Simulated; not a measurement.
System: NiAs-type MgO, space group P6_3/mmc, 4 atoms in the cell, relaxed with r2SCAN; a = 2.923 Å, c = 5.092 Å (hexagonal axes). Starting point: PBE, norm-conserving set, no spin polarisation, no spin-orbit coupling, 6×6×4 k mesh, 1240 eV cutoff, fixed occupations. Many-body step: G0W0 with empty bands 141, screening cutoff 140 eV and frequency treatment contour deformation.

In PBE the smallest gap over these k points is 4.47 eV, with direct gaps of 4.47 eV at Γ, 7.18 eV at A and 9.20 eV at M.

Question: What does G0W0 give?

Answer: Over the k points that were corrected, the smallest gap goes from 4.47 eV in PBE (direct at Γ) to 6.82 eV in G0W0 (direct at Γ), a change of +2.35 eV (+52 %). Counted from the valence top, the lowest empty level moves by +2.35 eV at Γ, +2.58 eV at A and +2.45 eV at M; over the 12 points that were corrected the shifts run from +2.35 to +2.70 eV: a spread of 0.35 eV on a mean of 2.49 eV, so one scissor shift describes this level only roughly. The top filled level also moves against the valence top, by −0.18 eV at L. The quasiparticle weight (renormalisation factor) lies between 0.79 and 0.85 for the top filled and first empty levels.

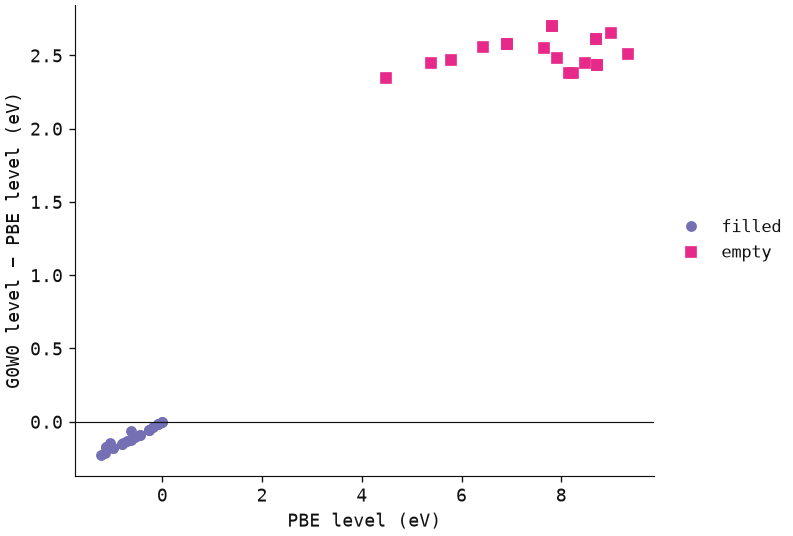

Change of each level from PBE to G0W0 against its PBE energy, both sets counted from their own valence top.

| k point | PBE direct gap (eV) | G0W0 direct gap (eV) |
| --- | --- | --- |
| Γ | 4.47 | 6.82 |
| A | 7.18 | 9.81 |
| M | 9.20 | 11.78 |

The k mesh is thin for GW. The usual form of MgO is rocksalt. Bands, cutoffs and mesh are finite, so these values aren't at the basis limit.

Run time: the run behind this (4 atoms in its input) took 4.2 min of wall time on 2 threads (processor not recorded). Command: `dft run input.yaml --threads 2 --pin off --max-ram 3686MiB --backend cpu --events-out ev --progress --plain --runs-dir out`. The program was a development build.
